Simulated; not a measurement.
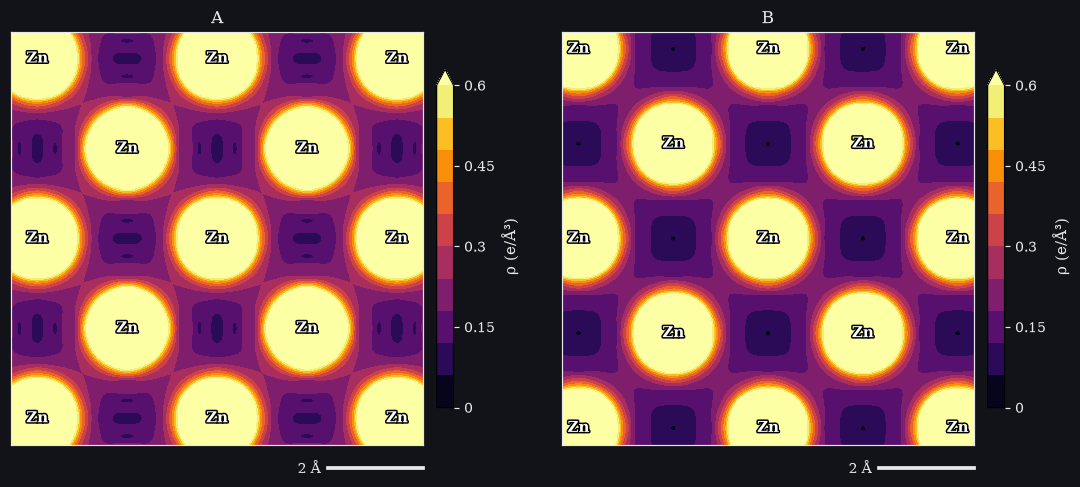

Zn. The valence charge density (pseudo) of two cells that differ in size, on the (001) plane of each (indices in the axes of the calculation cell), at one length scale and on one colour scale: B has 15.6 Å³ an atom and A 13.3.

Space group Fm-3m; a structure generated by program, which may or may not match a known phase.

Level of theory: DFT PBE, scalar-relativistic, plane waves, PAW.

Core electrons are frozen (PAW), and the valence fields are smoothed inside the atomic spheres.

Question: What does the compression do to the bonding and the properties?

Answer: From the larger cell to the smaller, the shortest Zn–Zn contact goes from 2.81 to 2.66 Å, and the density at its midpoint from 0.19 to 0.24 e/Å³; the pressure goes from −1.9 to 12 GPa.

Of two timed runs behind this (PBE relaxation; inputs of 4 atoms), the shorter took 65 s of wall time and the longer 75 s, on one thread of Arm Neoverse N1. The hosts were shared with other jobs. The program was a development build.
